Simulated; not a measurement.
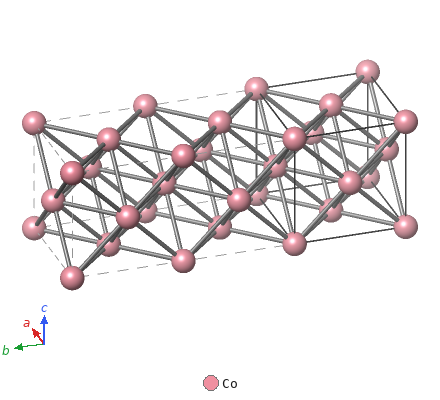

Co (Fm-3m, No. 225): the input geometry of an electronic-structure calculation (not necessarily at equilibrium); the starting structure was generated, so it need not be a known form of this composition.

```yaml
crystal:
  lattice:
    - [3.47763, 0.00000, 0.00000]
    - [0.00000, 3.47763, 0.00000]
    - [0.00000, 0.00000, 3.47763]
  atoms:
    - { symbol: Co, position: [0.00000, 0.00000, 0.00000] }
    - { symbol: Co, position: [0.00000, 0.50000, 0.50000] }
    - { symbol: Co, position: [0.50000, 0.00000, 0.50000] }
    - { symbol: Co, position: [0.50000, 0.50000, 0.00000] }
```

What will a Z-contrast image along [111] show? The image is simulated as a sum over atoms of Z^1.6, blurred by a 0.70 Å probe (no channelling). Shot noise and the speckle of an amorphous layer were added.

The columns repeat on a hexagonal net with a repeat of 1.42 Å (plane group p6mm). All columns are alike (Co). The shortest distance between visible columns is 1.42 Å in projection. Along the beam the structure repeats every 6.02 Å (by the cell; the image doesn't show it).

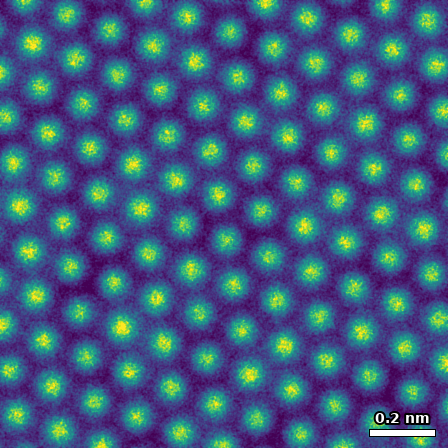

The simulated image.

Cost: the run behind this took 2.2 s on 2 threads of Intel Xeon Platinum 8488C (Sapphire Rapids). The host was shared, so the time is rough. The program was a development build.
